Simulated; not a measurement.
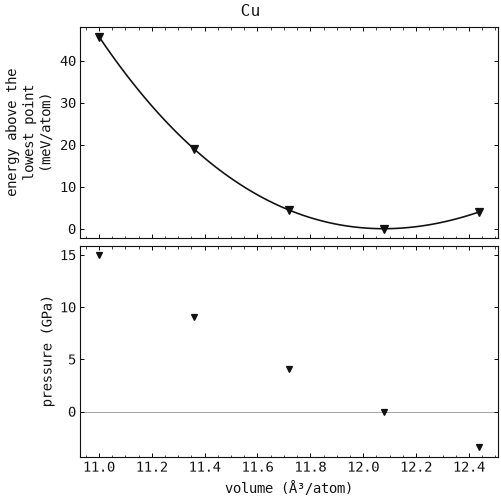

The picture above shows the energy above the lowest point and pressure against volume for Cu, space group Fm-3m (No. 225) (one of a set of cubic test structures, which need not be the stable phase).

Calculation (development build): equation of state of a cubic crystal from periodic Kohn-Sham density functional theory without spin, third-order Birch-Murnaghan fit to the free energies; pressure corrected for the finite basis. Level: HSE06.

structure type fcc; atoms in cell 1; space group number 225; lattice centring face-centred primitive; k mesh 6×6×6; occupation method Fermi–Dirac; occupation width 0.1 eV; wave cutoff 700 eV; datasets hard PAW; density tolerance 1e-10 eV; bands 14; density cutoff ratio 4; search for lower states default; exchange singularity regularized.

Tabulate the plotted points.

| volume (Å³/atom) | energy above the lowest point (meV/atom) | pressure (GPa) |
| --- | --- | --- |
| 11.00 | 45.6 | 14.9 |
| 11.36 | 19.0 | 9.0 |
| 11.72 | 4.5 | 4.1 |
| 12.08 | 0.0 | 0.0 |
| 12.44 | 4.0 | −3.4 |

Keep in mind: coarse k-mesh, values are not converged in k; pseudopotentials made with PBE, not this functional.
